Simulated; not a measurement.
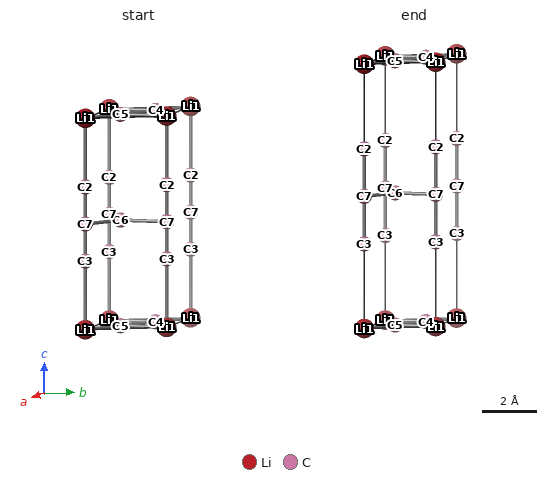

The structure of solid LiC6 (a generated structure, set up in P-6m2) before (left) and after (right) a relaxation, at one scale.

The picture is a ball-and-stick view of the cell of the calculation, seen slightly off an axis.

Computed with DFT PBE, scalar-relativistic, plane waves, PAW.

The input:
```yaml
crystal:
  lattice:
    - [3.1083941701, 0.0, 0.0]
    - [-1.554197085, 2.6919483163, 0.0]
    - [0.0, 0.0, 7.9233396839]
  atoms:
    - { symbol: Li, position: [0.0, 0.0, 0.0] }
    - { symbol: C, position: [0.0, 0.0, 0.6754745845] }
    - { symbol: C, position: [0.0, 0.0, 0.3245254155] }
    - { symbol: C, position: [0.3333333333, 0.6666666667, 0.0] }
    - { symbol: C, position: [0.6666666667, 0.3333333333, 0.0] }
    - { symbol: C, position: [0.6666666667, 0.3333333333, 0.5] }
    - { symbol: C, position: [0.0, 0.0, 0.5] }
basis:
  ecutwfc: 420
kpoints:
  mp_grid: { grid: [12, 12, 6] }
hamiltonian:
  xc: pbe
scf:
  occupations: { method: gaussian, width: 0.1 }
output:
  forces: true
  stress: true
  eigenvalues: true
relax:
  adjacent_minimum: "off"
  f_tol: 0.01
  max_steps: 80
  cell: { stress_tol: 0.05 }
```

Run as
```bash
dft run input.yaml --threads 1 --pin off --max-ram 2560MiB --backend cpu --events-out ev --progress --plain --runs-dir out
```

> Describe what moved and what it gained.

After 18 accepted moves (24 points after the start) the energy has fallen by 0.466 eV per cell of the calculation. The largest force component goes from 0.053 to 0.001 eV/Å. Pressure: −0.48 GPa at the start and 0.02 GPa at the end. The line search rejected the trial steps at points 4, 11 of the run, counted from 0. The SCF was repeated 4 times at an unchanged geometry on a basis and grid sized afresh for the cell, which shifted the energy by 73.2 meV per cell of the calculation at most. The largest moves relative to the cell, 0.042 Å, are those of C2 and C3. C2 goes along +c. Li stays in place. Cell: a = b 3.108 → 2.727 Å (−12.3 %), c 7.923 → 9.908 Å (+25.0 %). Volume −3.7 %. Some distances before and after: Li1–C2 2.571 → 3.173 Å, C2–C7 1.390 → 1.781 Å, C4–C5 1.795 → 1.575 Å, Li1–C4 1.795 → 1.575 Å. The space group stays P-6m2 (No. 187).

Cost: the PBE cell relaxation behind this (7 atoms in its input) took 4.3 min of wall time on one thread of Arm Neoverse V2, with a peak memory of 0.4 GiB. The host was shared, so the time is rough. The program was a development build.
